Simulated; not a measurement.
**Band-structure calculation of GaAs (part 1 of 2)**

- system: GaAs (12 atoms in the cell)
- method: DFT PBE, scalar-relativistic, plane waves, PAW, no spin polarisation

The structure was made by a generator, so it may or may not be a known phase. Figures and captions count atoms from 1; the log counts them from 0 in places.

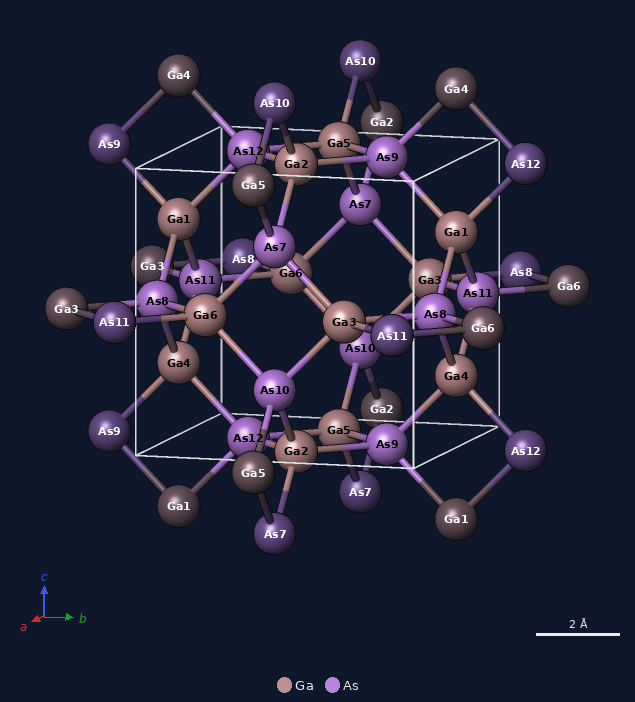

The structure (ball-and-stick view of the cell of the calculation, seen slightly off an axis; neighbours outside the cell are drawn fainter; atoms are numbered from 1 in the order of the input).

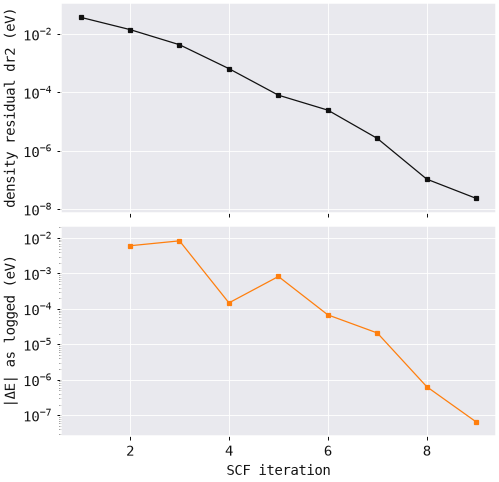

Convergence of the self-consistent field: density residual dr2 and size of the energy change against the SCF iteration. The residual falls at every step.

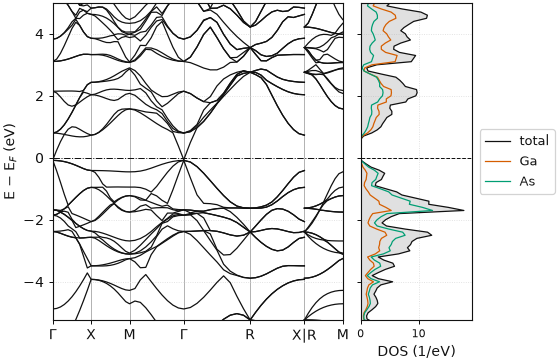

Band structure along Γ–X–M–Γ–R–X|R–M and density of states (projected on Löwdin-orthogonalised atomic shells), with energies from the Fermi level. Few states lie at the Fermi level: a semimetal, or a gap closed by the functional.

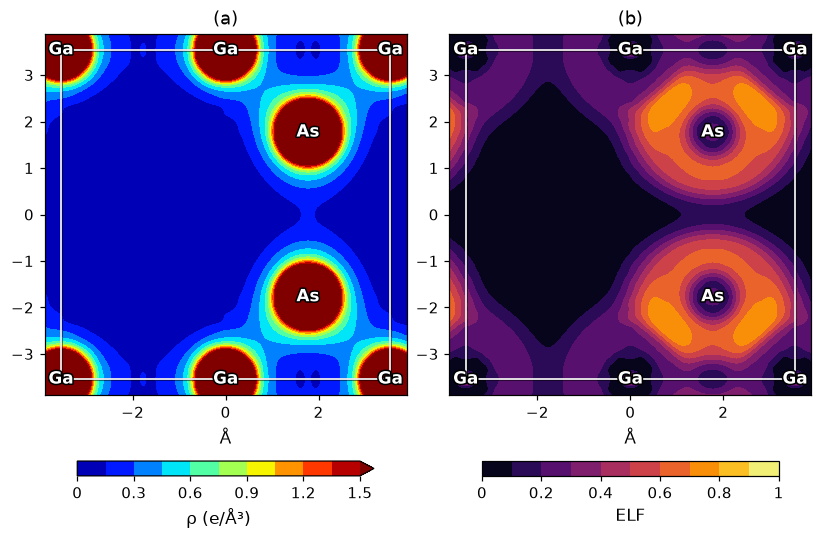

(a) valence pseudo-density; (b) electron localisation function on the (100) plane of the conventional cell. The section cuts through Ga and As sites. Ga–As (2.50 Å): ρ is about 0.45 e/Å³ halfway; the ELF peaks at about 0.75 between the atoms (a shared electron pair). The density dies away to nearly zero in the voids. The strong features right at Ga lie inside the PAW spheres (semicore, d or f shells) and say nothing about bonding. The plotted fields are those of the smooth pseudo-waves, so they aren't physical inside the PAW spheres.

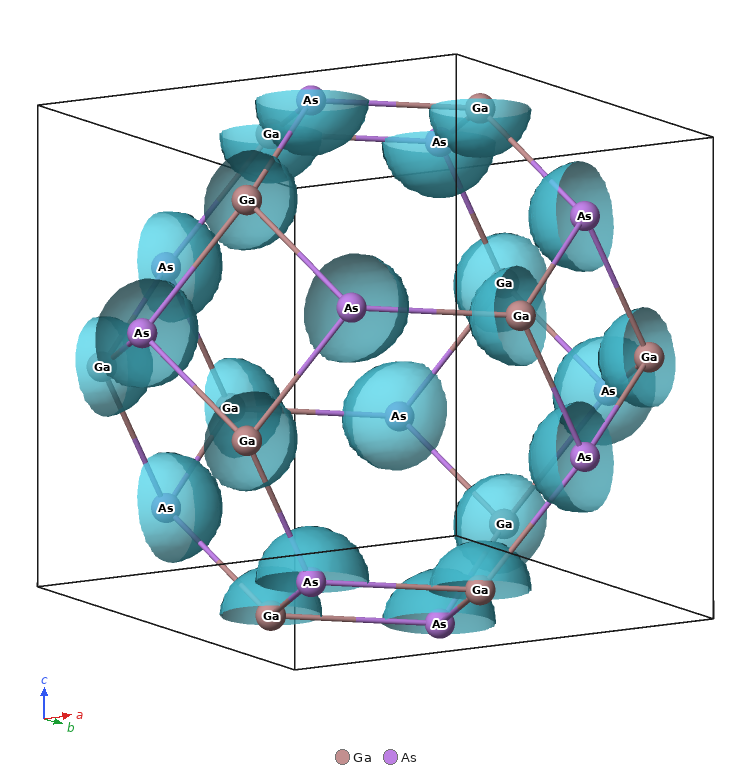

Isosurface of the valence charge density (pseudo) at 1 e/Å³ (cyan), seen at an oblique angle. Sticks mark near contacts. The outline is the cell set on symmetry axes. At this value the density breaks into separate islands; it holds about 70 % of the electrons treated as valence (semicore included). It is pinched off along the Ga–As (2.50 Å) contacts. On the grid the lowest density along these lines, outside the cores, is 0.44 e/Å³ (Ga–As, 2.50 Å).

The input and output of the run follow.

### The input
```yaml
crystal:
  lattice:
    - [7.0847271589, 0.0, 0.0]
    - [0.0, 7.0847271589, 0.0]
    - [0.0, 0.0, 7.0847271589]
  atoms:
    - { symbol: Ga, position: [0.5, 0.0, 0.75] }
    - { symbol: Ga, position: [0.75, 0.5, 0.0] }
    - { symbol: Ga, position: [0.0, 0.75, 0.5] }
    - { symbol: Ga, position: [0.5, 0.0, 0.25] }
    - { symbol: Ga, position: [0.25, 0.5, 0.0] }
    - { symbol: Ga, position: [0.0, 0.25, 0.5] }
    - { symbol: As, position: [0.0, 0.5, 0.75] }
    - { symbol: As, position: [0.75, 0.0, 0.5] }
    - { symbol: As, position: [0.5, 0.75, 0.0] }
    - { symbol: As, position: [0.0, 0.5, 0.25] }
    - { symbol: As, position: [0.25, 0.0, 0.5] }
    - { symbol: As, position: [0.5, 0.25, 0.0] }
basis:
  ecutwfc: 420
kpoints:
  mp_grid: { grid: [6, 6, 6] }
  band_path:
    path:
      - [[0.0, 0.0, 0.0], [0.0, 0.5, 0.0], [0.5, 0.5, 0.0], [0.0, 0.0, 0.0], [0.5, 0.5, 0.5], [0.0, 0.5, 0.0]]
      - [[0.5, 0.5, 0.5], [0.5, 0.5, 0.0]]
    npoints: 10
hamiltonian:
  xc: pbe
scf:
  occupations: { method: gaussian, width: 0.1 }
  n_extra_bands: 30
output:
  forces: true
  stress: true
  eigenvalues: true
  populations: true
  dos: { projected: true, de: 0.02, nscf_kmesh: { grid: [8, 8, 8] } }
  bader: false
  write_density: true
  write_potential: true
  elf: true
  volumetric_format: npy
```

Launch command:
```bash
dft run input.yaml --threads 1 --pin off --max-ram 2560MiB --backend cpu --events-out ev --progress --plain --runs-dir out
```

### Log
```
scf.n_extra_bands = 30 over 84 filled bands (N_el = 168.0): the run solves 114 bands
Engine: dft, x86_64-unknown-linux-gnu
Pseudopotentials: kind: paw
Pseudopotential: Ga, paw, valence charge 13, recommended cutoff 420 eV (normal), Ga.paw
Pseudopotential: As, paw, valence charge 15, recommended cutoff 420 eV (normal), As.paw
Functional definition: PBE
  parameter kappa = 0.804
  parameter beta = 0.06672455060314922
  exchange = pbe_x(kappa = kappa, mu = beta*pi^2/3)
  correlation = pbe_c(beta = beta)
Crystal: 12 atoms, lattice volume = 355.606 Å³
Basis set: ecut = 420 eV, 6979 PW (Γ), exchange–correlation on 96×96×96 points (8 copies of the dense FFT grid, shifted against one another)
Bands: 114, of which v1, the nominal top of the filled ones, is band 84 counted from 1 (83 counted from 0)
Symmetry: 48 space group operations
Space group: Pm-3n (ITA 223), of the structure as read, at distance tolerance 7.1e-5 Å
k-points: 20 of 216
Non-local potential: Ga, projectors of the file, l = 0: 2, l = 1: 2, l = 2: 3, l = 3: 1
Non-local potential: As, projectors of the file, l = 0: 2, l = 1: 2, l = 2: 3, l = 3: 1
PAW form: soft (Blöchl's): semilocal exchange-correlation on the pseudo side does not see the compensation charge
PAW one-centre angular grid: Ga, 590 points (default); XC on 64 Gauss nodes
PAW one-centre angular grid: As, 590 points (default); XC on 64 Gauss nodes
Initial density: superposition of atomic densities (neutral atoms: chi_scale 0, normalization atom), corrected by the library's trained network
Initial wavefunctions: pseudopotential atomic-orbital guess
Functional: x = pbe(κ = 0.804, μ = 0.2195149727645171), c = pbe(β = 0.06672455060314922)
SCF iter   1: F=—  HF=-51837.311703 eV  |F-HF|=—  |Δ(HF+E_count)|=         —  Δρ=2.01e-3  dr2=3.75e-2  ethr=1.77e-3  ⟨swp⟩=5.0  Hψ=8055  notcnv=0  defer=120
preconditioner: auto → Resta (q_TF=auto, 2.408 Å⁻¹)  ε∞=2.7  [insulator: Δε(μ)=0.757 eV  Ē_g=15.671 eV  σ=0.100 eV  W_gap=0.79  n_scr=80 (ndim 8)  ℏωp=20.5 eV  f_vac=0.258  D(μ)=0.25/eV (n_scr^D=0)  ε∞_Penn≈2.7]
SCF iter   2: F=—  HF=-51837.305633 eV  |F-HF|=—  |Δ(HF+E_count)|=   6.07e-3  Δρ=1.33e-3  dr2=1.42e-2  ethr=2.23e-5  ⟨swp⟩=2.0  Hψ=3264  notcnv=0  defer=188
SCF iter   3: F=—  HF=-51837.313973 eV  |F-HF|=—  |Δ(HF+E_count)|=   8.34e-3  Δρ=1.03e-3  dr2=4.30e-3  ethr=8.44e-6  ⟨swp⟩=2.0  Hψ=2921  notcnv=0  defer=188
SCF iter   4: F=—  HF=-51837.313825 eV  |F-HF|=—  |Δ(HF+E_count)|=   1.48e-4  Δρ=3.62e-4  dr2=6.50e-4  ethr=2.56e-6  ⟨swp⟩=2.0  Hψ=2892  notcnv=0  defer=188
SCF iter   5: F=—  HF=-51837.314648 eV  |F-HF|=—  |Δ(HF+E_count)|=   8.23e-4  Δρ=1.38e-4  dr2=8.01e-5  ethr=3.87e-7  ⟨swp⟩=2.0  Hψ=3493  notcnv=0  defer=188
SCF iter   6: F=—  HF=-51837.314716 eV  |F-HF|=—  |Δ(HF+E_count)|=   6.78e-5  Δρ=9.78e-5  dr2=2.46e-5  ethr=4.77e-8  ⟨swp⟩=2.0  Hψ=3492  notcnv=0  defer=188
SCF iter   7: F=—  HF=-51837.314737 eV  |F-HF|=—  |Δ(HF+E_count)|=   2.09e-5  Δρ=3.22e-5  dr2=2.64e-6  ethr=1.46e-8  ⟨swp⟩=2.0  Hψ=2892  notcnv=0  defer=188
SCF iter   8: F=—  HF=-51837.314737 eV  |F-HF|=—  |Δ(HF+E_count)|=   6.35e-7  Δρ=7.68e-6  dr2=1.06e-7  ethr=1.57e-9  ⟨swp⟩=2.0  Hψ=3492  notcnv=0  defer=188
SCF iter   9: F=-51837.314736 eV  HF=-51837.314736 eV  |F-HF|=3.39e-8  |Δ(HF+E_count)|=   6.43e-8  Δρ=3.46e-6  dr2=2.32e-8  ethr=5.95e-11  ⟨swp⟩=13.7  Hψ=16099  notcnv=0
SCF 1 converged in 9 iterations: F = -51837.314736 eV  dr2 = 2.32e-8
  greatest PAW one-centre occupation: 0.999 electrons in one spin orbital (limit 2), on the As atom at site 10 (counted from 0), in its partial waves of l = 2
NSCF: frozen V_eff on 62 k-points
NSCF: frozen V_eff on 35 k-points
WARN: The input density's exchange-correlation potential varies sharply where the density is thin. Do not read a vacuum level from v_tot or v_xc, or from such a field of the output density. On a cell that repeats whose density bears no net charge and no dipole along the vacuum's axis use v_es (v_loc + v_h of the components); under efield.dipole_correction with no amplitude use v_es + v_field, which holds any external_charges[].barrier, or the levels of the report's work_function block, which leave it out; under a non-zero efield.amplitude the vacuum is tilted and has no level; on a cell that repeats and bears such a dipole with no correction it is tilted too, and efield.dipole_correction with no amplitude gives each side of its ramp a level where efield: is served; in a cell that repeats whose density bears a net charge (total_charge, or a fill off its count) it is curved and has none; of a slab under crystal.periodic whose density bears no net charge use v_es, which has a level on each side, short of where the two are joined; of another it falls or rises all the way out and has none; of a slab beside external_charges read slab_vacuum_level instead, which it has where they leave it neutral. The grid or the basis barely resolves most such structure, and the values can differ between equally converged runs; as a rule a tighter scf.convergence.dr2_threshold does not remove it. Where the density itself ripples (under the LDA too) a higher basis.ecutwfc lessens it. The files hold the spikes' plane waves up to the density's cutoff. Files: v_tot and the like, and their columns of v_z.tsv (output.write_potential); v_xc and the like, and their columns of v_comp_z.tsv (output.write_potential_components); where files of the output density stand in their place, no point of their own thin density is over the threshold below, and this is of outcome.potential() and, of a run that writes arrays (npy), the arrays of these names. Measured: with its Gaussian average of σ = 0.25 Å subtracted twice, the exchange-correlation potential is over 0.1 eV at 294 of the grid points where the equally averaged density (valence and model cores) is under 1e-3 e/Å³, and 2.72 eV at the most among them, at an averaged density of 6.2e-4 e/Å³. See output.write_potential in the manual, Limitations
SCF converged after 9 iterations
Free energy (F): -51837.314736 eV
Harris-Foulkes:  -51837.314736 eV  (|F-HF|=3.39e-8)
Internal energy: -51837.313468 eV  (E = F + TS)
E sigma→0 (E₀):  -51837.314102 eV
Entropy (-TS):   -0.001269 eV (-0.106 meV/atom)
Fermi energy:    5.303031 eV
```

Run time: the PBE single point behind this (12 atoms in its input) needed 6.2 min on one thread of Intel Xeon at 2.5 GHz (Skylake/Cascade Lake), with a peak memory of 1.6 GiB. The host was shared, and the program was a development build.
